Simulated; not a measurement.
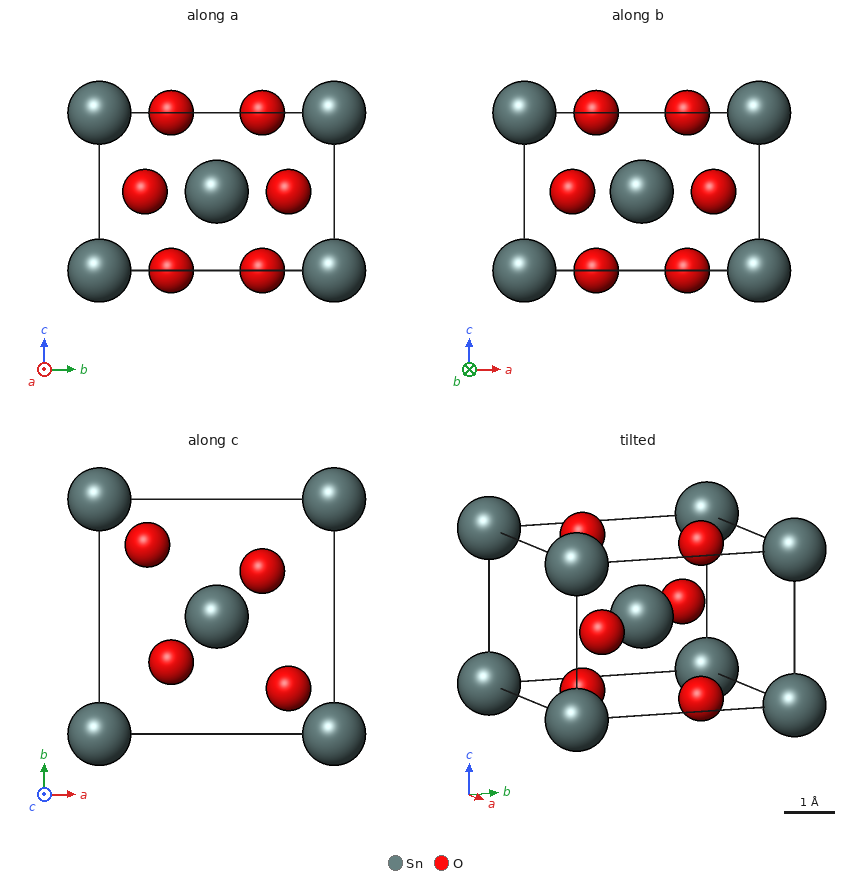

Structure drawing (spheres-only), viewed along the a axis, along the b axis, along the c axis and slightly off an axis. Thin lines show the unit cell, with boundary atoms drawn in all their periodic places.

Lattice parameters: a = 4.7602 Å, b = 4.7602 Å, c = 3.2008 Å, α = 90.000°, β = 90.000°, γ = 90.000°.

### Give the structure in the form of a CIF in P1 with every atom of the cell, with free fractional coordinates to two decimals.

```cif
data_structure
_symmetry_space_group_name_H-M 'P 1'
_symmetry_Int_Tables_number 1
_cell_length_a 4.7602
_cell_length_b 4.7602
_cell_length_c 3.2008
_cell_angle_alpha 90.000
_cell_angle_beta 90.000
_cell_angle_gamma 90.000
_cell_volume 72.53
loop_
_atom_site_label
_atom_site_type_symbol
_atom_site_fract_x
_atom_site_fract_y
_atom_site_fract_z
_atom_site_occupancy
Sn1 Sn 0.00 0.00 0.00 1
Sn2 Sn 0.50 0.50 0.50 1
O1 O 0.31 0.31 0.00 1
O2 O 0.81 0.19 0.50 1
O3 O 0.20 0.81 0.50 1
O4 O 0.69 0.69 0.00 1
```

The cell started as a structure type known for this compound. The cell was then strained or its atoms displaced on purpose. An electronic-structure calculation with the program was run on it.

At this level of theory the run's own cell isn't at rest (force components up to 0.7 eV/Å), so its distances can differ from those at equilibrium, the more so the softer the solid.

The r2SCAN single point behind this (6 atoms in its input) took 11 s of wall time on 4 threads of Intel Xeon Platinum 8488C (Sapphire Rapids), with a peak memory of 0.7 GiB. Command: `dft run input.yaml --threads 4 --pin off --max-ram 7168MiB --backend cpu --events-out ev --progress --plain --runs-dir out`. The host was shared, so the time is rough. The program was a development build.
